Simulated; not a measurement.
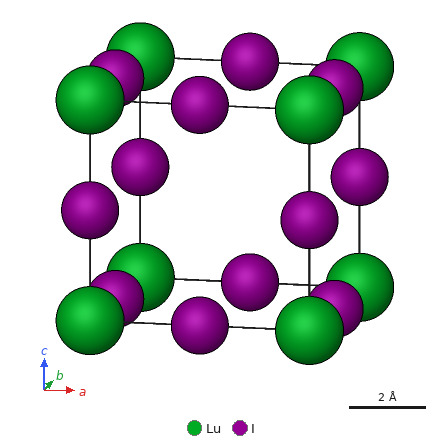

Structure drawing (spheres-only), viewed slightly off an axis. The lines enclose the conventional unit cell; boundary atoms appear with their images.

LuI3, ReO₃ type, space group Pm-3m (No. 221), a = 5.940 Å, b = 5.940 Å, c = 5.940 Å, α = 90.00°, β = 90.00°, γ = 90.00°. Its origin is a structure type filled with these elements by a generator (whether the compound takes this form wasn't checked). Earlier steps of the study, as a rule a relaxation of our own, may have changed the cell and positions, so they can lie some per cent off the listed ones. It was run through an electronic-structure code as a DFT input.

This one geometry was computed with an electronic-structure code (DFT, plane waves, PAW) at six levels of theory: PBE with spin-orbit coupling, r2SCAN, PBE, HSE06, PBEsol and LDA.

Question: Which level gives the highest pressure at this volume, and what does that say about its equilibrium volume?

Answer: Highest: PBE with spin-orbit coupling (0.0 GPa), r2SCAN (-0.3 GPa), PBE (0.0 GPa) and HSE06 (-0.2 GPa), which points to the largest equilibrium volume. Lowest, with the smallest volume: LDA (-2.1 GPa). Levels within 0.5 GPa of each other can't be told apart.

Question: How does the band gap change with the level of theory?

Answer: PBE with spin-orbit coupling: a gap of 2.03 eV on the k-mesh; LDA: a gap of 2.13 eV on the k-mesh; PBEsol: a gap of 2.22 eV on the k-mesh; PBE: a gap of 2.29 eV on the k-mesh; r2SCAN: a gap of 2.67 eV on the k-mesh; HSE06: a gap of 3.23 eV on the k-mesh.

Question: Collect the results in a table.

Answer:
| level | cutoff (eV) | k-mesh of the run's cell | gap (eV) | pressure (GPa) |
| --- | --- | --- | --- | --- |
| PBE with spin-orbit coupling | 420 | 6×6×6 | 2.03 | 0.0 |
| r2SCAN | 500 | 6×6×6 | 2.67 | -0.3 |
| PBE | 420 | 6×6×6 | 2.29 | 0.0 |
| HSE06 | 420 | 4×4×4 | 3.23 | -0.2 |
| PBEsol | 420 | 6×6×6 | 2.22 | -1.2 |
| LDA | 420 | 6×6×6 | 2.13 | -2.1 |

Gaps are taken on the k-mesh, the band path or extra points of each run.

Wall-clock times with 4 atoms in the input: LDA single point, 9 s; PBEsol single point, 9.2 s; r2SCAN single point, 21 s; PBE elastic-constant run, 75 s; PBE single point with spin-orbit coupling, 95 s; HSE06 single point, 2.2 min. They ran on 2 threads of Arm Neoverse V1. Launch command: `dft run input.yaml --threads 2 --pin off --max-ram 2662MiB --backend cpu --events-out ev --progress --plain --runs-dir out`. Each time covers all that its run computed. The hosts were shared with other jobs. The program was a development build.
